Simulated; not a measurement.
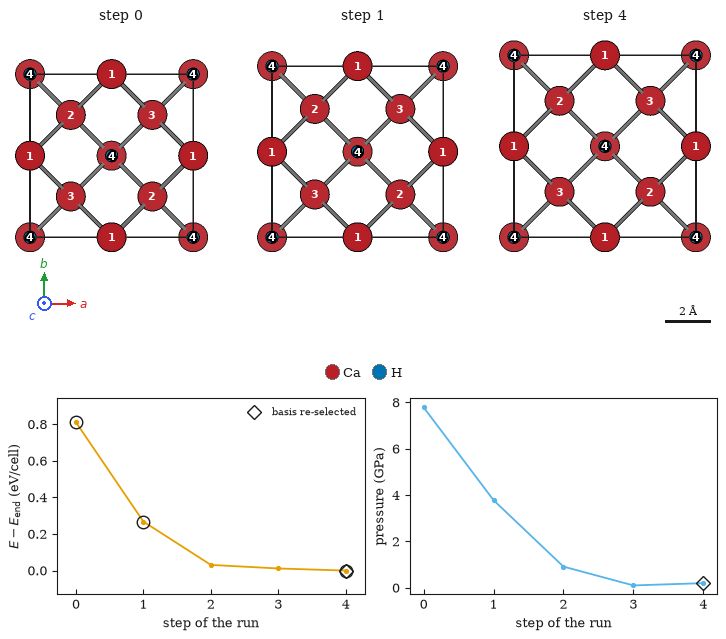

Frames of a relaxation of a crystal of Ca₃H (a generated structure, set up in Fm-3m) (coarse preliminary run), marked on the history of the run. Style: ball-and-stick. Shown: the conventional cell (4 times the calculation's cell), along the c axis. Lengths and directions refer to the drawn axes.

Computed with DFT PBE, scalar-relativistic, plane waves, PAW. Settings: plane-wave cutoff 420 eV; k-point mesh 4 × 4 × 4; occupations gaussian; smearing width 0.1 eV; no spin polarisation; cell and atoms relaxed; force threshold 0.04 eV/Å; at most 70 steps.

Question: Describe the path.

Answer: Over 3 accepted moves (4 points after the start) the energy falls by 0.812 eV per cell of the calculation. All forces vanish by symmetry, so only the cell relaxes. The pressure goes from 7.79 to 0.20 GPa. At 1 point the geometry stayed and the basis and grid were re-selected for the new cell (energy shift of 11.6 meV per cell of the calculation at most each time). The atoms keep their places relative to the cell (all moves are under 0.005 Å). The volume changes by +38.6 %, with a = b = c 7.391 → 8.242 Å (+11.5 %). Near-neighbour distances that change, for instance: Ca1–Ca2 3.201 → 3.569 Å. The space group stays Fm-3m (No. 225). Energy changes below include the shifts from bases selected anew. From step 0 to 1: volume +15.3 %, energy −0.543 eV per cell of the calculation. From step 1 to 4: volume +20.2 %, energy −0.268 eV per cell of the calculation.

| step | E − E(0), meV/atom | pressure, GPa | volume, Å³/atom | note |
| --- | --- | --- | --- | --- |
| 0 | 0.00 | 7.79 | 25.237 |  |
| 1 | -135.85 | 3.78 | 29.111 |  |
| 2 | -195.08 | 0.92 | 33.362 |  |
| 3 | -199.99 | 0.10 | 34.991 |  |
| 4 | -202.88 | 0.20 | 34.991 | same geometry, new basis |

Run time: the PBE cell relaxation behind this (4 atoms in its input) needed 4.7 s of wall time on one thread of Arm Neoverse V2, with a peak memory of 0.33 GiB. Launch command: `dft run input.yaml --threads 1 --pin off --max-ram 2048MiB --backend cpu --events-out ev --progress --plain --runs-dir out`. The host was shared, so the time is rough. The program was a development build.
